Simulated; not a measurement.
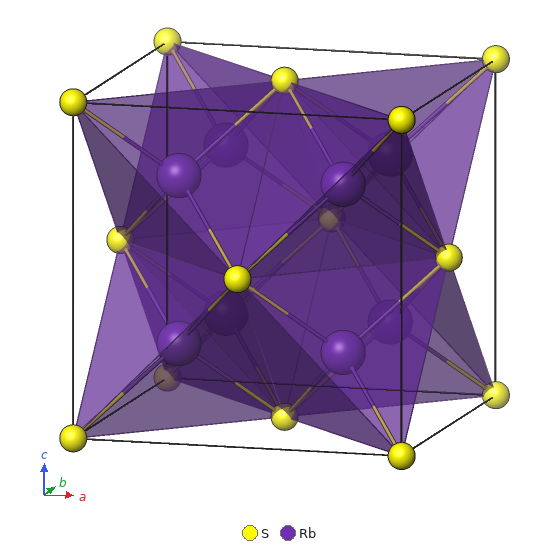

View slightly off an axis, drawn as a polyhedral model. The wireframe shows the drawn cell (a repeat of the simulation cell).

Rb$_{2}$S, a = 7.769 Å, b = 7.769 Å, c = 7.769 Å, α = 90.00°, β = 90.00°, γ = 90.19°. Strictly the space group is Immm (No. 71, within 0.01 Å). It is a distorted form of a face-centred cubic structure, space group Fm-3m (No. 225) within 0.25 Å: antifluorite. It derives from a structure type filled with these elements by a generator (whether the compound takes this form wasn't checked). The cell was then strained or its atoms displaced on purpose. A calculation with the program used it as input.

This one geometry was computed with an electronic-structure code (DFT, plane waves, PAW) at three levels of theory: r2SCAN, HSE06 and PBE. It was relaxed with r2SCAN and then strained.

**How does the band gap change with the level of theory?**

PBE: a gap of 2.01 eV, indirect; r2SCAN: a gap of 2.36 eV, indirect; HSE06: a gap of 2.92 eV, indirect.

**Collect the results in a table.**

| level | cutoff (eV) | k-mesh of the run's cell | gap (eV) | pressure (GPa) |
| --- | --- | --- | --- | --- |
| r2SCAN | 500 | 6×6×6 | 2.36 | 0.0 |
| HSE06 | 420 | 4×4×4 | 2.92 | 0.1 |
| PBE | 420 | 6×6×6 | 2.01 | 0.4 |

Gaps are taken on the k-mesh, the band path or extra points of each run.

Wall times with 3 atoms in the input: PBE single point, 1.8 s; r2SCAN single point, 4.2 s; HSE06 single point, 30 s. They ran on 4 threads (processor not recorded). This isn't a like-for-like benchmark. The program was a development build.
